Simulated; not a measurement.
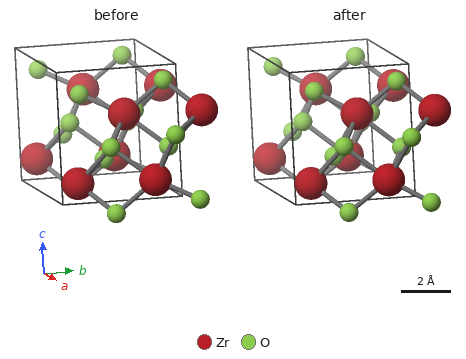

The structure of solid ZrO2 (a generated structure, set up in P2_1/c) before (left) and after (right) a relaxation, at one scale.

A ball-and-stick model of the cell of the calculation, repeated 2 × 1 × 1 with one cell outlined, seen slightly off an axis.

These are results of an electronic-structure code, DFT, PBE, plane-wave PAW, default files, scalar-relativistic, frozen cores, not measurements. Set-up: plane-wave cutoff 420 eV; k-point mesh 6 × 6 × 6; occupations fermi dirac; smearing width 0.02 eV; no spin polarisation; potentials kind: paw, frozen_core: stored; atoms relaxed in a fixed cell; force threshold 0.02 eV/Å; at most 60 steps.

> What changed between the two?

The largest moves, 0.17 Å, are those of O atoms. Largest moves by element: O 0.17 Å, Zr 0.01 Å. The cell stays as it was. Some distances before and after: O–Zr 2.269 → 2.310 Å, O–Zr 2.221 → 2.187 Å, O–Zr 2.189 → 2.156 Å, O–Zr 2.064 → 2.080 Å. Among the angles between lasting bonds that change: Zr–O–Zr 104.6° → 106.8°. The space group stays P2_1/c (No. 14). Over 6 geometry steps the energy falls by 47.9 meV per cell of the calculation. Largest force component: 0.16 eV/Å at the start, 0.0005 eV/Å at the end.

Time and hardware: the run behind this (12 atoms in its input) took 17 s of wall time on 4 threads of AMD EPYC 9R45 (Zen 5), with a peak memory of 1 GiB. The command was `dft run input.yaml --threads 4 --pin off --max-ram 8192MiB --backend cpu --events-out ev --progress --plain --runs-dir out`. The host was shared, and the program was a development build.
